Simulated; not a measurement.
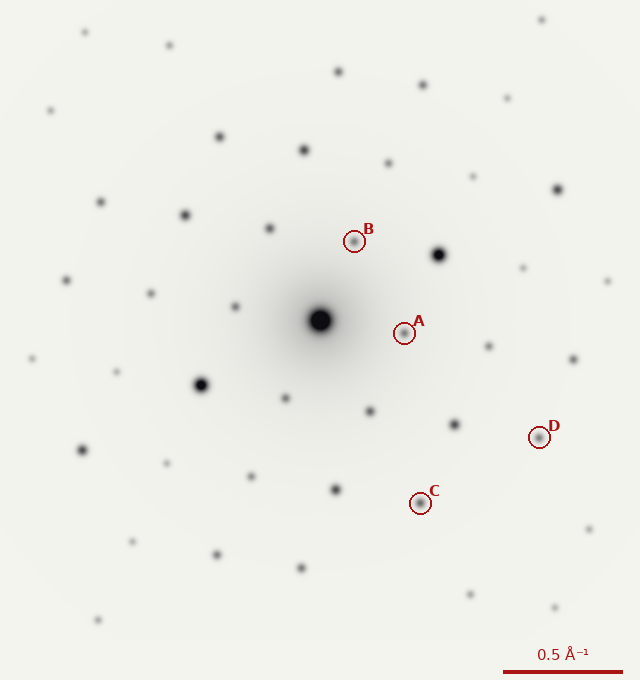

Computed electron diffraction pattern, 80 kV, single scattering only, B = 0.5 Å². The zone axis points towards the electron source and the pattern is seen from the source side.

Crystal: Te2Mo, space group P6_3/mmc (No. 194), a = 3.51 Å, c = 13.75 Å (hexagonal axes). Structure: the end point of a relaxation (final pressure about 3.2 GPa) with the program, DFT, PAW plane waves, pbe; the starting structure was generated, so it need not be a known form of this composition.

```csv
atom,site,symmetry,x,y,z
Te,4f,3m.,0.3333,0.6667,0.1180
Mo,2d,-6m2,0.3333,0.6667,0.7500
```

Spot A is indexed 0 -1 2 and spot B 1 -1 -2.

### What are the indices of the remaining marked spots?

C = 2A − 2B = -2 0 8 (d = 1.138 Å). D = 3A − B = -1 -2 8 (d = 0.954 Å).

### Which zone axis is this?

The cross product of A and B is parallel to [421]; every spot obeys hu + kv + lw = 0.

### What are the spacings of A and B and the angle between them?

d(A) = 2.777 Å, d(B) = 2.777 Å, and the angle is 75.2°.

Time and hardware: the run behind this (6 atoms in its input) took 47 s of wall time on 2 threads of Intel Xeon Platinum 8375C (Ice Lake), with a peak memory of 0.62 GiB. The host was shared with other jobs. The program was a development build.
